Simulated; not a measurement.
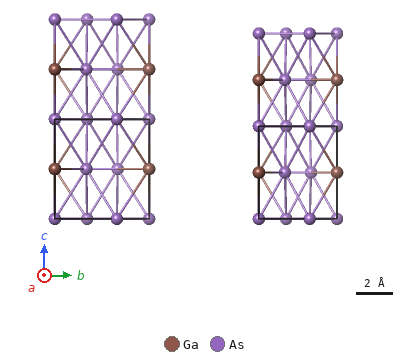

Two geometries of crystalline GaAs$_{5}$ (a generated structure, set up in P-62m) (coarse preliminary run), drawn at one scale. One is the start of a relaxation, the other its converged end. A ball-and-stick model of the cell of the calculation, repeated 1 × 1 × 2 with one cell outlined, seen along the a axis.

Level of theory: DFT PBE, scalar-relativistic, plane waves, PAW. (plane-wave cutoff 420 eV; k-point mesh 3 × 3 × 4; occupations gaussian; smearing width 0.1 eV; no spin polarisation; cell and atoms relaxed; force threshold 0.04 eV/Å; at most 70 steps)

Q: Which of the two is the end point?

A: The right one is the relaxed one. The largest moves relative to the cell, 0.035 Å, are those of As atoms. Ga stays in place. The drawn cell changes as follows: a = b 6.132 → 5.085 Å (−17.1 %), c 5.619 → 5.224 Å (−7.0 %); the volume changes by −36.1 %. Near-neighbour distances that change, for instance: As–As 3.493 → 2.868 Å, As–As 3.541 → 2.936 Å, As–Ga 3.541 → 2.936 Å, As–As 3.637 → 3.077 Å. The space group stays P-62m (No. 189). After 7 accepted moves (9 points after the start) the energy has fallen by 668 meV per atom. The largest force component goes from 0.38 to 0.015 eV/Å. Pressure: −11.76 GPa at the start and −0.05 GPa at the end. The line search rejected the trial step at point 4 of the run, counted from 0. At 1 point the geometry stayed and the basis and grid were re-selected for the new cell (energy shift of 0.8 meV per atom at most each time). Cost: 83 s on 1 thread of Intel(R) Xeon(R) Platinum 8259CL CPU @ 2.50GHz (Skylake/Cascade Lake), on a shared host, peak memory 0.49 GiB.
